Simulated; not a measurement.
```
CELL_PARAMETERS angstrom
4.17343 0.00000 0.00000
-2.08672 3.61430 0.00000
0.00000 0.00000 19.78260
ATOMIC_POSITIONS crystal
Ag 0.00000 0.00000 0.00000
Ag 0.66667 0.33333 0.33333
Ag 0.33333 0.66667 0.66667
Bi 0.33333 0.66667 0.16667
Bi 0.00000 0.00000 0.50000
Bi 0.66667 0.33333 0.83333
Se 0.00000 0.00000 0.25380
Se 0.66667 0.33333 0.58714
Se 0.33333 0.66667 0.92047
Se 0.66667 0.33333 0.07953
Se 0.33333 0.66667 0.41286
Se 0.00000 0.00000 0.74620
```

Space group R-3m; started from the I-III-VI2 or I-V-VI2 ordering on rocksalt lattice prototype, which need not be the ambient phase.

Computed with an electronic-structure code, DFT, r2SCAN, plane waves, PAW.

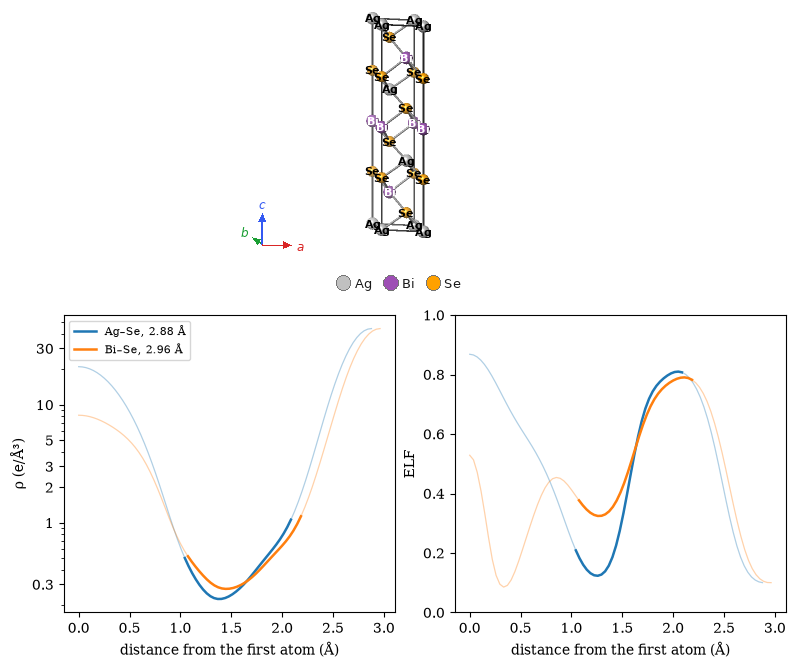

AgBiSe$_{2}$. Valence charge density (pseudo) and electron localisation function along straight lines between neighbouring atoms. Thin, pale parts lie inside the atomic spheres. The structure is drawn too.

Core electrons are frozen (PAW), and the valence fields are smoothed inside the atomic spheres.

Q: Compare the contacts.

A: Ag–Se (2.88 Å): ρ is about 0.23 e/Å³ halfway; the ELF is about 0.25 at the midpoint and 0.10 at its lowest between the atoms.
Bi–Se (2.96 Å): ρ at the midpoint is about 0.28 e/Å³; the ELF is about 0.40 at the midpoint.

Timing: the r2SCAN single point behind this (4 atoms in its input) took 6.7 s of wall time on 4 threads of Arm Neoverse V1. The command was `dft run input.yaml --threads 4 --pin off --max-ram 3686MiB --backend cpu --events-out ev --progress --plain --runs-dir out`. The host was shared, and the program was a development build.
